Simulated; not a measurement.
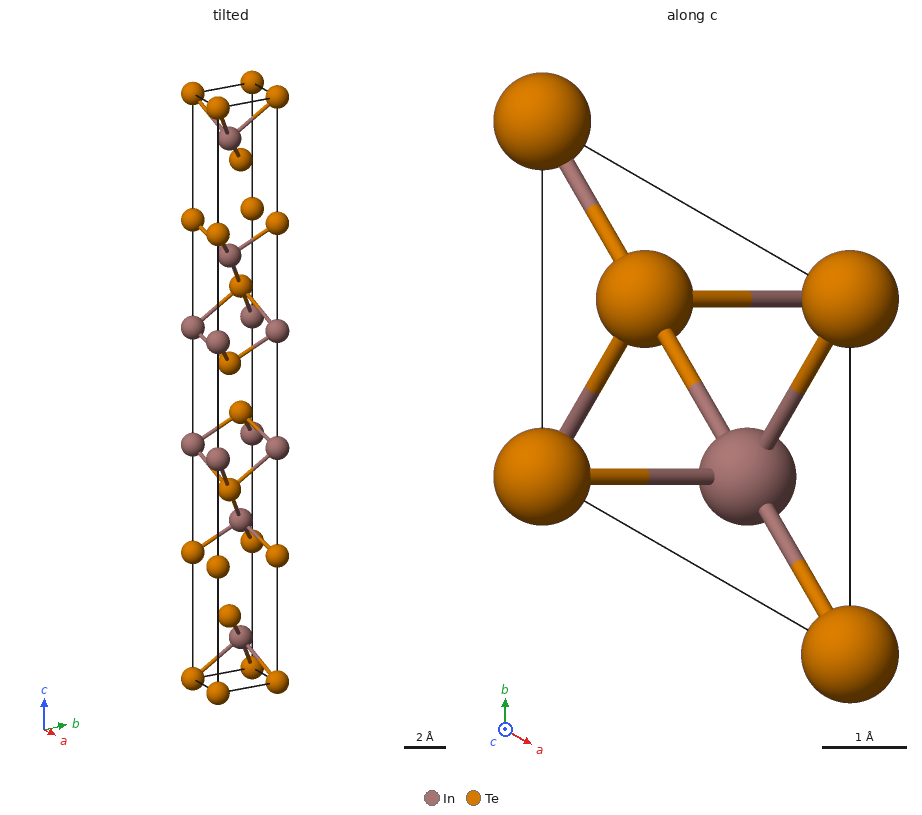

This ball-and-stick model is shown slightly off an axis and along the c axis. The lines enclose the conventional unit cell; boundary atoms appear with their images.

In2Te3, space group R-3m (No. 166), a = 4.274 Å, b = 4.274 Å, c = 29.255 Å, α = 90.00°, β = 90.00°, γ = 120.00°. The structure comes from a structure type filled with these elements by a generator (whether the compound takes this form wasn't checked). Earlier steps of the study may have refined or changed the cell and positions. A calculation with the program used it as input.

This one geometry was computed with an electronic-structure code (DFT, plane waves, PAW) at three levels of theory: PBE with spin-orbit coupling, PBE and r2SCAN.

**How does the band gap change with the level of theory?**

All levels give a metal.

**Collect the results in a table.**

| level | cutoff (eV) | k-mesh of the run's cell | gap (eV) | pressure (GPa) |
| --- | --- | --- | --- | --- |
| PBE with spin-orbit coupling | 420 | 8×8×8 | metal | 2.1 |
| PBE | 420 | 8×8×8 | metal | 2.0 |
| r2SCAN | 500 | 8×8×8 | metal | 0.9 |

Gaps are taken on the k-mesh, the band path or extra points of each run.

Timing: 3 timed runs behind this (inputs of 5 atoms) needed 16 to 27 s of wall time each, on 2 threads of AMD EPYC 7R13 (Zen 3), plus one NVIDIA H100 GPU for one of the runs. Among them: PBE band structure, 16 s on 2 threads; r2SCAN single point, 23 s on 2 threads. This isn't a like-for-like benchmark. The hosts were shared, and the program was a development build.
